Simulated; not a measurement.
**Geometry relaxation, with input and output: Ge11Si5 (part 2 of 2)**

Ge11Si5 (Cm, 16 atoms in the cell); DFT PBEsol, scalar-relativistic, plane waves, PAW, no spin polarisation; cutoff 420 eV, 6×6×6 k-mesh, Gaussian smearing of 0.01 eV. The structure was built on a prototype by a generator; it need not be a known phase.

Geometry of the input (Å; fractional positions):
```
0.0000  5.5857  -5.5857
5.5857  5.5857  0.0000
5.5857  0.0000  -5.5857
Ge 0.5000  0.0000  0.5000
Si 0.5000  0.5000  0.5000
Ge -0.0000  0.0000  0.5000
Ge -0.0000  0.5000  0.5000
Ge 0.5000  0.0000  -0.0000
Ge 0.5000  0.5000  0.0000
Si 0.0000  0.0000  0.0000
Ge -0.0000  0.5000  0.0000
Si 0.3750  0.3750  0.3750
Si 0.3750  0.8750  0.3750
Ge 0.8750  0.3750  0.3750
Ge 0.8750  0.8750  0.3750
Ge 0.3750  0.3750  0.8750
Si 0.3750  0.8750  0.8750
Ge 0.8750  0.3750  0.8750
Ge 0.8750  0.8750  0.8750
```

**Output, continued**
```
  k-point 0: bands = ["-16.8804", "-16.8752", "-16.8740", "-16.8728", "-16.8653", "-16.8619", "-16.8521", "-16.8519", "-16.8223", "-16.8199", "-16.8145", "-16.8101", "-16.7986", "-16.7820", "-16.7818", "-16.7786", "-16.7749", "-16.7689", "-16.7575", "-16.7524", "-16.7482", "-16.7430", "-16.7369", "-16.7347", "-16.7304", "-16.7277", "-16.7228", "-16.7091", "-16.7044", "-16.6911", "-16.6815", "-16.6810", "-16.6791", "-16.6730", "-16.6669", "-16.6599", "-16.6549", "-16.6471", "-16.6358", "-16.6351", "-16.6246", "-16.6227", "-16.6223", "-16.6125", "-16.6100", "-16.5948", "-16.5896", "-16.5852", "-16.5850", "-16.5642", "-16.5580", "-16.5486", "-16.5452", "-16.5379", "-16.5322", "-4.7860", "-2.7956", "-2.6733", "-2.6515", "-2.3360", "-1.0231", "-1.0206", "-0.9164", "-0.6779", "-0.6502", "-0.4804", "0.1869", "0.3439", "0.3855", "0.6673", "4.7032", "4.7090", "4.7357", "4.7687", "4.7920", "4.7983", "6.2669", "6.2680", "6.3625", "6.4508", "6.4520", "6.4709", "6.5754", "6.5830", "7.7584", "7.7730", "7.7872", "7.9890", "8.1240", "8.1351", "8.2859", "8.2868", "8.3752", "8.4554", "8.6181", "8.6305", "8.8038", "8.9301", "10.2817", "10.2866", "10.3201", "11.0783", "11.1167", "11.3317", "11.3390"]
  k-point 1: bands = ["-16.8810", "-16.8754", "-16.8747", "-16.8728", "-16.8681", "-16.8652", "-16.8520", "-16.8515", "-16.8255", "-16.8183", "-16.8099", "-16.8074", "-16.7980", "-16.7822", "-16.7798", "-16.7769", "-16.7749", "-16.7681", "-16.7572", "-16.7514", "-16.7471", "-16.7430", "-16.7366", "-16.7335", "-16.7302", "-16.7255", "-16.7227", "-16.7088", "-16.7039", "-16.6926", "-16.6837", "-16.6820", "-16.6792", "-16.6728", "-16.6692", "-16.6600", "-16.6564", "-16.6469", "-16.6370", "-16.6344", "-16.6294", "-16.6225", "-16.6214", "-16.6127", "-16.6079", "-16.5967", "-16.5946", "-16.5849", "-16.5843", "-16.5645", "-16.5574", "-16.5486", "-16.5444", "-16.5353", "-16.5301", "-4.7000", "-2.9918", "-2.6352", "-2.6118", "-2.3965", "-1.4374", "-1.4332", "-1.3102", "-0.2134", "-0.1776", "-0.0274", "0.4264", "0.4290", "0.4777", "0.9722", "4.4514", "4.4593", "4.4639", "4.8197", "4.8267", "4.8479", "5.7024", "5.7379", "5.7485", "6.1792", "6.1827", "6.2795", "6.5442", "6.5570", "6.5656", "7.6226", "7.6352", "8.2522", "8.3770", "8.3864", "8.4601", "8.9169", "8.9586", "9.0361", "9.1029", "9.1465", "9.2502", "9.3675", "10.5070", "10.5477", "10.7461", "11.0583", "11.1161", "11.1871", "11.5152"]
  k-point 2: bands = ["-16.8827", "-16.8765", "-16.8758", "-16.8728", "-16.8720", "-16.8697", "-16.8531", "-16.8510", "-16.8273", "-16.8161", "-16.8072", "-16.8016", "-16.7967", "-16.7818", "-16.7763", "-16.7756", "-16.7740", "-16.7659", "-16.7569", "-16.7491", "-16.7441", "-16.7413", "-16.7356", "-16.7313", "-16.7299", "-16.7221", "-16.7189", "-16.7078", "-16.7019", "-16.6974", "-16.6902", "-16.6839", "-16.6797", "-16.6752", "-16.6724", "-16.6599", "-16.6593", "-16.6473", "-16.6406", "-16.6334", "-16.6324", "-16.6234", "-16.6197", "-16.6137", "-16.6076", "-16.6027", "-16.5976", "-16.5847", "-16.5835", "-16.5650", "-16.5572", "-16.5483", "-16.5430", "-16.5306", "-16.5264", "-4.4457", "-3.5049", "-2.5201", "-2.4884", "-2.3346", "-1.8782", "-1.8773", "-1.7547", "0.2826", "0.3604", "0.4974", "0.6457", "0.7071", "0.7134", "1.9705", "4.0289", "4.0360", "4.0405", "4.7209", "4.7352", "4.7438", "4.9158", "5.0417", "5.0523", "5.0799", "5.8285", "5.8298", "5.8825", "6.6770", "6.6878", "7.2886", "7.2959", "8.5169", "8.6616", "8.6793", "8.7842", "9.1428", "9.4307", "9.4645", "9.5932", "10.3629", "10.3816", "10.4756", "10.9803", "11.0222", "11.4330", "11.4508", "11.5792", "11.6218", "11.6270"]
  k-point 67: bands = ["-16.8892", "-16.8851", "-16.8809", "-16.8788", "-16.8733", "-16.8713", "-16.8468", "-16.8437", "-16.8386", "-16.8132", "-16.8043", "-16.7936", "-16.7901", "-16.7788", "-16.7744", "-16.7657", "-16.7603", "-16.7566", "-16.7471", "-16.7465", "-16.7411", "-16.7392", "-16.7369", "-16.7317", "-16.7305", "-16.7255", "-16.7208", "-16.7115", "-16.7023", "-16.7010", "-16.6928", "-16.6919", "-16.6853", "-16.6727", "-16.6704", "-16.6658", "-16.6531", "-16.6525", "-16.6483", "-16.6399", "-16.6316", "-16.6300", "-16.6248", "-16.6155", "-16.6138", "-16.6109", "-16.5942", "-16.5898", "-16.5815", "-16.5691", "-16.5562", "-16.5373", "-16.5338", "-16.5265", "-16.5241", "-3.8317", "-3.6953", "-3.0006", "-2.8971", "-2.8610", "-2.5655", "-0.9095", "-0.7088", "-0.5427", "-0.5374", "1.3554", "1.5488", "1.5637", "1.8855", "3.3043", "3.6026", "3.8211", "3.8276", "3.8491", "3.8701", "3.8903", "3.9220", "3.9310", "4.0144", "5.6471", "5.7354", "5.8114", "5.8667", "6.2378", "6.2960", "6.3266", "6.4759", "8.6208", "8.8177", "9.6395", "9.8917", "9.9105", "10.0261", "10.5652", "10.6648", "12.0102", "12.0397", "12.1059", "12.1696", "12.2263", "12.2975", "12.3506", "12.3604", "12.4012", "12.4943"]
--- Relaxed structure (4 steps of the walk, 4 accepted, 1 SCFs on fresh bases) ---
  F+E_penalty+E_count = -49895.74448663 eV   max|allowed force component| = 4.210e-4 eV/Å   (the final SCF, on the basis selected at the relaxed cell)
  cell:  # Å, volume = 349.3574 Å³
    - [0.00027422332903957215, 5.5894207890674235, -5.589183251482219]
    - [5.589695012396463, 5.589695012396463, 0.0]
    - [5.590776140642582, -0.0010811282461187304, -5.590538603057378]
  atoms:
    - { symbol: Ge, position: [0.49549431767685737, 0.00148540553556753, 0.5015348712520075] }
    - { symbol: Si, position: [0.49697173275467005, 0.5029010988575456, 0.49722606953023807] }
    - { symbol: Ge, position: [0.004571271291579165, -0.001605608447985074, 0.498429985887099] }
    - { symbol: Ge, position: [0.004571271291579082, 0.4986043512693067, 0.4984299858870991] }
    - { symbol: Ge, position: [0.4968398935369367, -0.002954942325935489, 0.0030749996001943614] }
    - { symbol: Ge, position: [0.4968398935369366, 0.5030400491888041, 0.0030749996001944724] }
    - { symbol: Si, position: [0.004349495455459954, -0.0015312348189274398, -0.0012870258176050737] }
    - { symbol: Ge, position: [0.0001330128088946683, 0.49994774199201514, -2.849679292501441e-5] }
    - { symbol: Si, position: [0.3764299775979029, 0.3762913339975939, 0.3763013849078182] }
    - { symbol: Si, position: [0.37642997759790303, 0.8709773034966846, 0.3763013849078181] }
    - { symbol: Ge, position: [0.8706090942559522, 0.3764331044274948, 0.3765246968890582] }
    - { symbol: Ge, position: [0.876349872668427, 0.8764857527348633, 0.37067862186184597] }
    - { symbol: Ge, position: [0.37663924693245654, 0.37636998796138255, 0.870620777144778] }
    - { symbol: Si, position: [0.37100939551472867, 0.8763465953092174, 0.8762974138668362] }
    - { symbol: Ge, position: [0.8763807735398572, 0.3706370757764186, 0.8764101656377715] }
    - { symbol: Ge, position: [0.8763807735398569, 0.8765719850459524, 0.8764101656377719] }
```

**Trajectory as extended XYZ (Å, eV, eV/Å), 5 frames, from step=1 to step=5**
```
16
Lattice="0.0000 5.5857 -5.5857 5.5857 5.5857 0.0000 5.5857 0.0000 -5.5857" Properties=species:S:1:pos:R:3:forces:R:3 step=1 energy=-49895.65116 pressure_GPa=0.24
Ge    2.7929    2.7929   -5.5857    0.2462  -0.2462   0.2459
Si    5.5857    5.5857   -5.5857    0.0001  -0.0001   0.4436
Ge    2.7929    0.0000   -2.7929   -0.2444   0.2444  -0.2448
Ge    5.5857    2.7929   -2.7929   -0.2444   0.2444  -0.2448
Ge    0.0000    2.7929   -2.7929    0.0003  -0.4911  -0.0001
Ge    2.7929    5.5857   -2.7929    0.4911  -0.0003  -0.0001
Si    0.0000    0.0000    0.0000   -0.2209   0.2209  -0.2206
Ge    2.7929    2.7929    0.0000    0.0004  -0.0004   0.0001
Si    4.1893    4.1893   -4.1893    0.2334   0.2198  -0.2052
Si    6.9822    6.9822   -4.1893   -0.2198  -0.2334  -0.2052
Ge    4.1893    6.9822   -6.9822    0.2271  -0.2271   0.2431
Ge    6.9822    9.7750   -6.9822   -0.2604   0.2604   0.2294
Ge    6.9822    4.1893   -6.9822   -0.2279   0.2279   0.2582
Si    9.7750    6.9822   -6.9822    0.2355  -0.2355   0.2215
Ge    6.9822    6.9822   -9.7750   -0.2453  -0.2289  -0.2605
Ge    9.7750    9.7750   -9.7750    0.2289   0.2453  -0.2605
16
Lattice="0.0005 5.5905 -5.5905 5.5910 5.5910 0.0000 5.5909 0.0001 -5.5909" Properties=species:S:1:pos:R:3:forces:R:3 step=2 energy=-49895.74200 pressure_GPa=-0.03
Ge    2.8144    2.7767   -5.5721   -0.0238   0.0238  -0.0249
Si    5.5917    5.5903   -5.5550    0.0042  -0.0042  -0.0452
Ge    2.7760    0.0185   -2.8139    0.0138  -0.0237   0.0220
Ge    5.5725    2.8151   -2.8139    0.0237  -0.0138   0.0220
Ge    0.0007    2.7576   -2.7947    0.0052   0.0413   0.0039
Ge    2.8334    5.5903   -2.7947   -0.0413  -0.0052   0.0039
Si   -0.0175    0.0175   -0.0184    0.0239  -0.0239   0.0160
Ge    2.7950    2.7960   -0.0004   -0.0037   0.0037  -0.0041
Si    4.2062    4.2099   -4.2137    0.0210  -0.0235   0.0758
Si    6.9722    6.9759   -4.2137    0.0235  -0.0210   0.0758
Ge    4.2151    6.9670   -6.9707   -0.0682   0.0682  -0.0261
Ge    6.9750    9.7981   -6.9663   -0.0189   0.0189  -0.0739
Ge    6.9673    4.2148   -6.9748    0.0672  -0.0672   0.0164
Si    9.7976    6.9755   -6.9714    0.0197  -0.0197  -0.0301
Ge    6.9711    6.9667   -9.7979    0.0240   0.0704  -0.0158
Ge    9.8065    9.8020   -9.7979   -0.0704  -0.0240  -0.0158
16
Lattice="0.0001 5.5896 -5.5894 5.5896 5.5896 0.0000 5.5912 -0.0016 -5.5910" Properties=species:S:1:pos:R:3:forces:R:3 step=3 energy=-49895.74432 pressure_GPa=-0.01
Ge    2.8126    2.7771   -5.5737   -0.0017   0.0017   0.0002
Si    5.5910    5.5883   -5.5583    0.0027  -0.0027   0.0093
Ge    2.7785    0.0157   -2.8123   -0.0084   0.0019  -0.0004
Ge    5.5740    2.8112   -2.8123   -0.0019   0.0084  -0.0004
Ge    0.0006    2.7609   -2.7945    0.0024  -0.0032   0.0044
Ge    2.8288    5.5891   -2.7945    0.0032  -0.0024   0.0044
Si   -0.0156    0.0156   -0.0167   -0.0033   0.0033  -0.0079
Ge    2.7946    2.7950   -0.0005   -0.0036   0.0036  -0.0017
Si    4.2073    4.2069   -4.2081    0.0024  -0.0019   0.0026
Si    6.9723    6.9720   -4.2081    0.0019  -0.0024   0.0026
Ge    4.2096    6.9696   -6.9710   -0.0036   0.0036  -0.0039
Ge    6.9717    9.7972   -6.9704    0.0025  -0.0025  -0.0043
Ge    6.9714    4.2079   -6.9726    0.0045  -0.0045  -0.0031
Si    9.7979    6.9710   -6.9730    0.0027  -0.0027  -0.0020
Ge    6.9718    6.9687   -9.7984    0.0033   0.0033   0.0001
Ge    9.8002    9.7971   -9.7984   -0.0033  -0.0033   0.0001
16
Lattice="0.0003 5.5894 -5.5892 5.5897 5.5897 0.0000 5.5908 -0.0011 -5.5905" Properties=species:S:1:pos:R:3:forces:R:3 step=4 energy=-49895.74436 pressure_GPa=0.00
Ge    2.8124    2.7773   -5.5733   -0.0002   0.0002  -0.0002
Si    5.5911    5.5883   -5.5574    0.0000   0.0000   0.0004
Ge    2.7776    0.0160   -2.8120    0.0000   0.0001   0.0000
Ge    5.5737    2.8121   -2.8120   -0.0001   0.0000   0.0000
Ge    0.0008    2.7605   -2.7941    0.0000   0.0001   0.0001
Ge    2.8292    5.5889   -2.7941   -0.0001   0.0000   0.0001
Si   -0.0158    0.0158   -0.0171   -0.0001   0.0001   0.0000
Ge    2.7944    2.7953   -0.0006    0.0001  -0.0001  -0.0001
Si    4.2073    4.2070   -4.2077    0.0001   0.0001  -0.0001
Si    6.9724    6.9721   -4.2077   -0.0001  -0.0001  -0.0001
Ge    4.2095    6.9699   -6.9710   -0.0002   0.0002  -0.0001
Ge    6.9719    9.7972   -6.9704    0.0002  -0.0002   0.0001
Ge    6.9713    4.2080   -6.9723    0.0001  -0.0001  -0.0003
Si    9.7978    6.9713   -6.9726    0.0003  -0.0003   0.0002
Ge    6.9718    6.9693   -9.7979    0.0001   0.0001   0.0000
Ge    9.7998    9.7973   -9.7979   -0.0001  -0.0001   0.0000
16
Lattice="0.0003 5.5894 -5.5892 5.5897 5.5897 0.0000 5.5908 -0.0011 -5.5905" Properties=species:S:1:pos:R:3:forces:R:3 step=5 energy=-49895.74449 pressure_GPa=0.00
Ge    2.8124    2.7773   -5.5733   -0.0002   0.0002  -0.0002
Si    5.5911    5.5883   -5.5574    0.0000   0.0000   0.0004
Ge    2.7776    0.0160   -2.8120    0.0000   0.0001   0.0000
Ge    5.5737    2.8121   -2.8120   -0.0001   0.0000   0.0000
Ge    0.0008    2.7605   -2.7941    0.0000   0.0001   0.0001
Ge    2.8292    5.5889   -2.7941   -0.0001   0.0000   0.0001
Si   -0.0158    0.0158   -0.0171   -0.0001   0.0001   0.0000
Ge    2.7944    2.7953   -0.0006    0.0001  -0.0001  -0.0001
Si    4.2073    4.2070   -4.2077    0.0001   0.0001  -0.0001
Si    6.9724    6.9721   -4.2077   -0.0001  -0.0001  -0.0001
Ge    4.2095    6.9699   -6.9710   -0.0002   0.0002  -0.0001
Ge    6.9719    9.7972   -6.9704    0.0002  -0.0002   0.0001
Ge    6.9713    4.2080   -6.9723    0.0001  -0.0001  -0.0003
Si    9.7978    6.9713   -6.9726    0.0003  -0.0003   0.0002
Ge    6.9718    6.9693   -9.7979    0.0001   0.0001   0.0000
Ge    9.7998    9.7973   -9.7979   -0.0001  -0.0001   0.0000
```

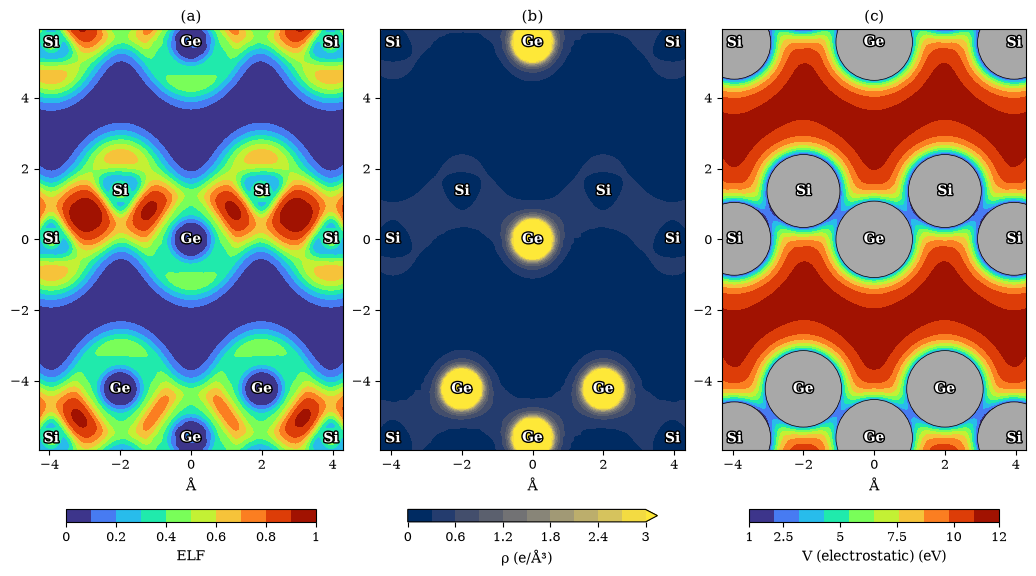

Figure 1. (a) electron localisation function; (b) valence electron density; (c) electrostatic potential (local pseudopotential plus Hartree) felt by an electron on the (101̄) plane of the conventional cell. Grey discs, where drawn, cover atomic cores. The plane passes through Ge and Si nuclei. Si–Si (2.38 Å): ρ is about 0.55 e/Å³ halfway, a local maximum along the line; the ELF peaks at about 0.95 between the atoms (a covalent bond). Si–Ge (2.40 Å): ρ is about 0.54 e/Å³ halfway; the ELF peaks at about 0.90 between the atoms (a covalent bond). Away from the nuclei the density in this plane falls to 0.02 e/Å³ at its lowest. Outside the cores the potential energy rises away from the atoms and is highest about 2.4 Å from the nearest atoms; outside the discs it spans about 10 eV, and its zero is arbitrary. The fields are those of the smooth PAW valence density.

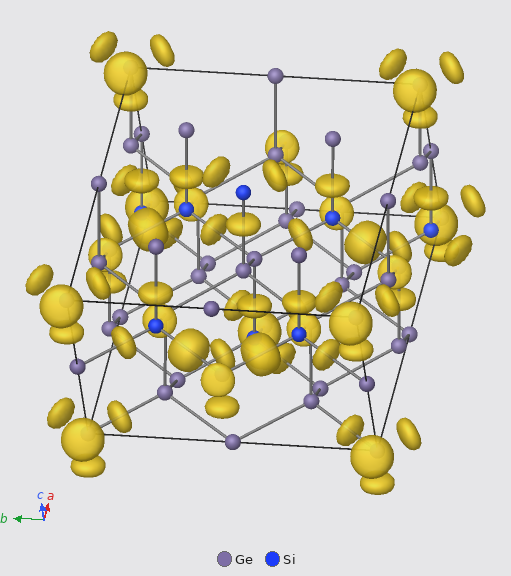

Figure 2. Isosurface of the ELF at 0.85 (yellow), seen at an oblique angle. Core shells and regions of very low density are left out. Sticks mark near contacts. The outline is the cell set on symmetry axes. Values along some short contacts: Si–Ge (2.40 Å): the ELF peaks at about 0.90 between the atoms (localised, shared-pair bonding).

Cost: the PBEsol cell relaxation behind this (16 atoms in its input) took 6.5 min of wall time on 4 threads of AMD EPYC 7R43 (Zen 3), with a peak memory of 2.1 GiB. Launch command: `dft run input.yaml --threads 4 --pin off --max-ram 10240MiB --backend cpu --events-out ev --progress --plain --runs-dir out`. The host was shared with other jobs. The program was a development build.
